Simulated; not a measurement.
## Two runs on MoSe2

System: MoSe2 (Cm, 3 atoms in the cell).
Method of run 1: DFT, r2SCAN, plane waves, PAW, no spin polarisation.

The structure was built on a prototype by a generator. The geometry comes from this level: r2scan-rvv10 (a point of a series of strains). Text and figures count atoms from 1; the logs count them from 0 in places.

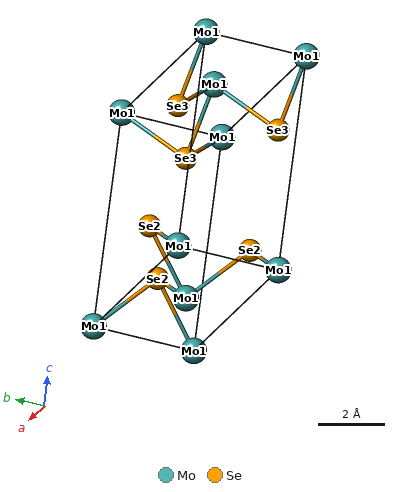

Fig. 1: The input geometry (ball-and-stick view of the cell 2 times as large as that of the calculation, set on its symmetry axes, seen at an oblique angle; atoms are numbered from 1 in the order of the input). Near neighbours in the crystal (not all of them lie inside the picture): Mo has 6 Se at 2.52 to 2.55 Å; Se has 3 Mo at 2.52 to 2.55 Å.

**Input, run 1**
```yaml
crystal:
  lattice:
    - [1.7198260001, 0.9550274157, 6.5331238605]
    - [-1.7198260001, 0.9550274157, 6.5331238605]
    - [0.0, -1.9100548314, 6.5331238605]
  atoms:
    - { symbol: Mo, position: [-0.0016312642, -0.0016312642, 0.0032154641] }
    - { symbol: Se, position: [0.4177157906, 0.4177157906, 0.4149086996] }
    - { symbol: Se, position: [0.2505821404, 0.2505821404, 0.2485425031] }
kpoints:
  mp_grid: { grid: [10, 10, 10] }
  band_path:
    path:
      - [0.0, 0.0, 0.0]
      - [-0.5, -0.5, -0.5]
      - [-0.5, -0.1809128535, -0.8190871465]
      - [-0.1809128535, 0.1809128535, -0.5]
      - [0.0, 0.0, -0.5]
      - [0.0, 0.3404564267, -0.3404564267]
      - [-0.3404564267, 0.0, -0.6595435733]
      - [-0.5, 0.0, -0.5]
      - [0.0, 0.2, -0.2]
      - [-0.1628215681, 0.1628215681, -0.5]
    npoints: 1
hamiltonian:
  xc: r2scan
scf:
  occupations: { method: fixed }
  n_extra_bands: 4
output:
  forces: true
  stress: true
  eigenvalues: true
```

Hardware: 4 threads of an Arm (aarch64) CPU, shared host.

**Output, shortened to warnings, some set-up lines, iterations and results (run 1)**
```
Basis set: ecut = 500 eV, 1631 PW (Γ), FFT grids on a1−a3, a2−a3, a3, exchange–correlation on 100×100×200 points (64 copies of the dense FFT grid, shifted against one another)
Symmetry: 2 space group operations
k-points: 282 of 1000 (time reversal used)
Initial density: superposition of atomic densities (neutral atoms: chi_scale 0, normalization atom), corrected by the library's trained network
[...]
SCF iter   1: F=—  HF=-15926.041246 eV  |F-HF|=—  |Δ(HF+E_count)|=         —  Δρ=1.26e-2  dr2=2.30e-1  dr2_τ=3.46e-2  ethr=1.77e-3  ⟨swp⟩=4.7  Hψ=26348  notcnv=0  defer=488
SCF iter   2: F=—  HF=-15926.050749 eV  |F-HF|=—  |Δ(HF+E_count)|=   9.50e-3  Δρ=5.28e-3  dr2=1.91e-2  dr2_τ=1.13e-2  ethr=4.99e-4  ⟨swp⟩=2.8  Hψ=13291  notcnv=0  defer=528
SCF iter   3: F=—  HF=-15926.051235 eV  |F-HF|=—  |Δ(HF+E_count)|=   4.86e-4  Δρ=2.81e-3  dr2=2.37e-3  dr2_τ=1.40e-4  ethr=4.16e-5  ⟨swp⟩=2.3  Hψ=9947  notcnv=0  defer=563
SCF iter   4: F=—  HF=-15926.053332 eV  |F-HF|=—  |Δ(HF+E_count)|=   2.10e-3  Δρ=2.96e-4  dr2=7.11e-5  dr2_τ=7.09e-6  ethr=5.16e-6  ⟨swp⟩=2.5  Hψ=11689  notcnv=0  defer=563
SCF iter   5: F=—  HF=-15926.053322 eV  |F-HF|=—  |Δ(HF+E_count)|=   1.04e-5  Δρ=1.08e-4  dr2=9.73e-6  dr2_τ=2.33e-7  ethr=1.55e-7  ⟨swp⟩=2.0  Hψ=13818  notcnv=0  defer=468
SCF iter   6: F=—  HF=-15926.053323 eV  |F-HF|=—  |Δ(HF+E_count)|=   1.64e-6  Δρ=4.21e-5  dr2=2.45e-6  dr2_τ=9.40e-8  ethr=2.12e-8  ⟨swp⟩=3.0  Hψ=13826  notcnv=0  defer=536
SCF iter   7: F=-15926.053324 eV  HF=-15926.053324 eV  |F-HF|=4.57e-8  |Δ(HF+E_count)|=   6.60e-7  Δρ=1.11e-5  dr2=9.35e-8  dr2_τ=3.99e-9  ethr=2.17e-10  ⟨swp⟩=6.0  Hψ=37519  …
SCF 1 converged in 7 iterations: F = -15926.053324 eV  dr2 = 9.35e-8
NSCF: frozen V_eff on 10 k-points
SCF converged after 7 iterations
Free energy (F): -15926.053324 eV
Harris-Foulkes:  -15926.053324 eV  (|F-HF|=4.57e-8)
Internal energy: -15926.053324 eV  (E = F + TS)
E sigma→0 (E₀):  -15926.053324 eV
Fermi energy:    11.358845 eV
--- Per-component energies (eV) ---
  E_band       = -900.744747
  E_kinetic    = 677.031641
  E_local      = -6206.220267  (includes V_loc(G=0)·N_el)
  E_nonlocal   = -1047.374974
  E_hartree    = 2923.755300
  E_xc         = -375.123226
  E_vxc        = -467.523745  (∫ρ·V_xc dr)
  E_paw        = -7067.594779  (= ΣΔE_a)
  E_vpaw       = 268.621070  (= ΣTr[D̂ρ^β])
  E_aug_tail   = -0.000411  (compensation charges beyond the density's cutoff)
  E_vtau       = 27.203261  (kinetic-family band-sum trace: ∫τ·v_τ [+ j·A + Jᵃ·Aᵃ] dr)
  E_ewald      = -4826.775864
  E_core_change = -3.750744  (= ΣΔE_core)
  E_smearing   = -0.000000  (= −TS)
  E_closure    = 0.000000  (closes the sum)
  Σ components = -15926.053324   (vs F -15926.053324, Δ=0.00e0)
--- Forces (eV/Å), atoms counted from 1 ---
  atom   1  Mo     0.00000000     0.00037809     0.00026945
  atom   2  Se     0.00000000    -0.00029570    -0.04079179
  atom   3  Se     0.00000000    -0.00009557     0.04056069
  max |Σ_I F_I| component: 3.83e-5 eV/Å
--- Stress (GPa, compression-positive) ---
       -5.135834       0.000000       0.000000
        0.000000      -0.685261      -0.120809
        0.000000      -0.120809       0.604025
  P = ⅓ Tr σ = -1.7390 GPa (-17.390 kbar)
```

The input of run 2 differs as follows (lines with − go, lines with + come):
```diff
-  xc: r2scan
+  xc: pbe
-  occupations: { method: fixed }
+  occupations: { method: fermi_dirac, width: 0.02 }
```

What does this change do to the results?

The total energies belong to different methods, so their difference says nothing on which is more stable or more accurate. The gap on the mesh goes from 0.84 to 0.78 eV. The pressure goes from −1.74 to −0.29 GPa. The largest force goes from 0.041 to 0.176 eV/Å. The functional changes from r2SCAN to PBE. The number of SCF iterations is the same. The default cutoff goes from 500 to 420 eV with the change. The plane waves at Γ go from 1631 to 1267.

**Output, shortened to warnings, some set-up lines, iterations and results (run 2)**
```
Basis set: ecut = 420 eV, 1267 PW (Γ), FFT grids on a1−a3, a2−a3, a3, exchange–correlation on 48×48×96 points (8 copies of the dense FFT grid, shifted against one another)
Symmetry: 2 space group operations
k-points: 282 of 1000 (time reversal used)
Initial density: superposition of atomic densities (neutral atoms: chi_scale 0, normalization atom), corrected by the library's trained network
[...]
SCF iter   1: F=—  HF=-15896.161395 eV  |F-HF|=—  |Δ(HF+E_count)|=         —  Δρ=4.66e-3  dr2=4.60e-3  ethr=1.77e-3  ⟨swp⟩=6.3  Hψ=30561  notcnv=0
SCF iter   2: F=—  HF=-15896.166089 eV  |F-HF|=—  |Δ(HF+E_count)|=   4.69e-3  Δρ=2.69e-3  dr2=1.34e-3  ethr=9.99e-6  ⟨swp⟩=2.0  Hψ=13560  notcnv=0
SCF iter   3: F=—  HF=-15896.168104 eV  |F-HF|=—  |Δ(HF+E_count)|=   2.01e-3  Δρ=9.46e-4  dr2=9.76e-4  ethr=2.91e-6  ⟨swp⟩=2.0  Hψ=11254  notcnv=0
SCF iter   4: F=—  HF=-15896.168097 eV  |F-HF|=—  |Δ(HF+E_count)|=   7.81e-6  Δρ=1.21e-4  dr2=4.76e-6  ethr=2.12e-6  ⟨swp⟩=2.1  Hψ=8538  notcnv=0
SCF iter   5: F=—  HF=-15896.168104 eV  |F-HF|=—  |Δ(HF+E_count)|=   7.40e-6  Δρ=3.78e-5  dr2=7.40e-7  ethr=1.04e-8  ⟨swp⟩=2.4  Hψ=13922  notcnv=0
SCF iter   6: F=—  HF=-15896.168105 eV  |F-HF|=—  |Δ(HF+E_count)|=   7.80e-7  Δρ=1.11e-5  dr2=1.15e-7  ethr=1.61e-9  ⟨swp⟩=2.0  Hψ=13800  notcnv=0
SCF iter   7: F=-15896.168105 eV  HF=-15896.168105 eV  |F-HF|=1.19e-8  |Δ(HF+E_count)|=   1.19e-8  Δρ=4.86e-6  dr2=2.14e-8  ethr=2.17e-10  ⟨swp⟩=4.0  Hψ=27904  notcnv=0
SCF 1 converged in 7 iterations: F = -15896.168105 eV  dr2 = 2.14e-8
NSCF: frozen V_eff on 10 k-points
SCF converged after 7 iterations
Free energy (F): -15896.168105 eV
Harris-Foulkes:  -15896.168105 eV  (|F-HF|=1.19e-8)
Internal energy: -15896.168105 eV  (E = F + TS)
E sigma→0 (E₀):  -15896.168105 eV
Fermi energy:    11.878688 eV
--- Per-component energies (eV) ---
  E_band       = -860.256208
  E_kinetic    = 677.732667
  E_local      = -6208.165017  (includes V_loc(G=0)·N_el)
  E_nonlocal   = -1047.784451
  E_hartree    = 2925.138747
  E_xc         = -392.082791
  E_vxc        = -425.638264  (∫ρ·V_xc dr)
  E_paw        = -7024.230259  (= ΣΔE_a)
  E_vpaw       = 293.326161  (= ΣTr[D̂ρ^β])
  E_aug_tail   = -0.001137  (compensation charges beyond the density's cutoff)
  E_ewald      = -4826.775864
  E_smearing   = -0.000000  (= −TS)
  E_closure    = 0.000000  (closes the sum)
  Σ components = -15896.168105   (vs F -15896.168105, Δ=0.00e0)
--- Forces (eV/Å), atoms counted from 1 ---
  atom   1  Mo     0.00000000    -0.03169717     0.00139835
  atom   2  Se     0.00000000     0.01463637     0.17339075
  atom   3  Se     0.00000000     0.01705730    -0.17475758
  max |Σ_I F_I| component: 3.15e-5 eV/Å
--- Stress (GPa, compression-positive) ---
       -3.957028       0.000000       0.000000
        0.000000       0.221930      -0.109705
        0.000000      -0.109705       2.861947
  P = ⅓ Tr σ = -0.2911 GPa (-2.911 kbar)
```

**The two runs side by side**

```csv
quantity,run 1,run 2
outcome,converged,converged
free energy per atom (eV),−5308.6844,−5298.7227
gap on the mesh (eV),0.84,0.78
pressure (GPa),−1.74,−0.29
largest force (eV/Å),0.041,0.176
SCF iterations,7,7
irreducible k-points,282,282
plane waves at Γ,1631,1267
wall time (shared host),29 s,12 s
```
